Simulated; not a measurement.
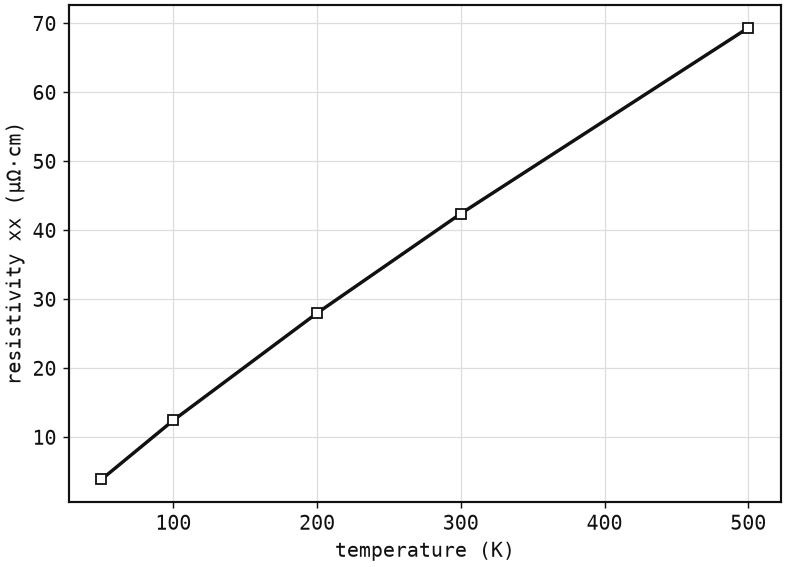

The picture above shows the resistivity xx against temperature for LaBi, space group Fm-3m (No. 225) (cell built by us, not taken from a database).

Cell as given: a = 4.637 Å, b = 4.637 Å, c = 4.637 Å, α = 60.00°, β = 60.00°, γ = 60.00°; 2 atoms.

How it was computed, with an electronic-structure code: plane-wave density functional theory, PAW datasets, Methfessel-Paxton smearing 0.2 eV: resistivity and Hall coefficient from the Boltzmann equation with scattering by harmonic phonons alone, displaced supercell. Level: PBEsol, no spin polarisation.

```tsv
setting	value
PAW set	soft_2
wave cutoff	420 eV
k mesh	10×10×10
supercell	(2, 2, 2)
fine mesh	20×20×20
```

Tabulate the plotted points.

```json
{"temperature (K)": "50", "resistivity xx (μΩ·cm)": "3.9"}
{"temperature (K)": "100", "resistivity xx (μΩ·cm)": "12.5"}
{"temperature (K)": "200", "resistivity xx (μΩ·cm)": "28.0"}
{"temperature (K)": "300", "resistivity xx (μΩ·cm)": "42.4"}
{"temperature (K)": "500", "resistivity xx (μΩ·cm)": "69.4"}
```

Note: no spin-orbit coupling, which matters for these elements; not converged in the fine mesh; small supercell, couplings not converged in it.

The PBEsol phonon run behind this took 48 s of wall time on 8 threads of Intel Xeon Platinum 8488C (Sapphire Rapids), with a peak memory of 3.6 GiB. Launch command: `dft run input.yaml --threads 8 --pin off --max-ram 15360MiB --backend cpu --events-out ev --progress --plain --runs-dir out`. The host was shared, and the program was a development build.
